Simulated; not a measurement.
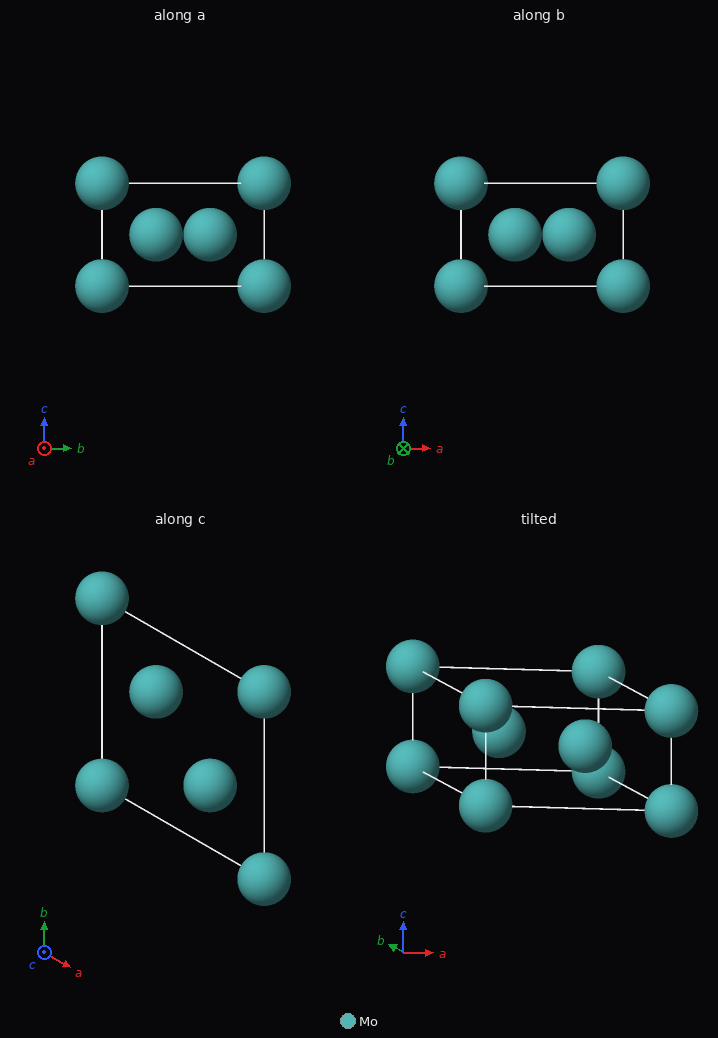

An orthographic spheres-only view of the structure, along the a axis, along the b axis, along the c axis and slightly off an axis. The outline marks the conventional unit cell.

Lattice parameters: a = 4.813 Å, b = 4.813 Å, c = 2.642 Å, α = 90.00°, β = 90.00°, γ = 120.00°.

**Set out the cell and atoms as a table of Wyckoff sites.**

Space group P6/mmm (No. 191).
| atom | site | x | y | z |
| --- | --- | --- | --- | --- |
| Mo | 1a | 0.0000 | 0.0000 | 0.0000 |
| Mo | 2d | 0.3333 | 0.6667 | 0.5000 |

Source of the structure: a structure type filled with this element by a generator (whether the element takes this form wasn't checked). Earlier steps of the study may have refined or changed the cell and positions. It went into a calculation with the program.

At this level of theory the cell isn't at rest (stretched, at -15 GPa), so its distances can differ from those at equilibrium, the more so the softer the solid.

The RPBE equation of state behind this (3 atoms in its input) took 3.5 s of wall time on 2 threads of Arm Neoverse V2. The command was `dft run input.yaml --threads 2 --pin off --max-ram 5120MiB --backend cpu --events-out ev --progress --plain --runs-dir out`. The host was shared, and the program was a development build.
